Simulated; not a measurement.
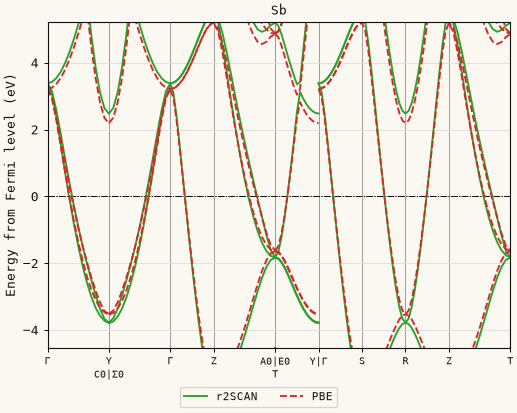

Band structures of Sb, space group Cmmm (No. 65), 1 atom in the cell, by two methods on the same cell. Each is counted from its own Fermi level.

Question: How do the methods compare?

Answer: Both give a metal. The 3 bands that come within 1 eV of the Fermi level differ by 0.21 eV on average and by 0.40 eV at most (between Σ0 and Γ).

Settings. r2SCAN: DFT r2SCAN, scalar-relativistic, plane waves, PAW, no spin polarisation, 18×18×18 k mesh, 500 eV cutoff, Gaussian smearing of 0.1 eV. PBE: DFT PBE, scalar-relativistic, plane waves, PAW, no spin polarisation, 18×18×18 k mesh, 420 eV cutoff, Gaussian smearing of 0.1 eV.

The structure is an invented one, so it need not be a known or stable phase.

Wall time of the runs: PBE single point, 52 s; r2SCAN single point, 97 s. They ran on one thread of Arm Neoverse V1. The times give a sense of scale, and aren't a controlled comparison. The hosts were shared, so the times are rough. The program was a development build.
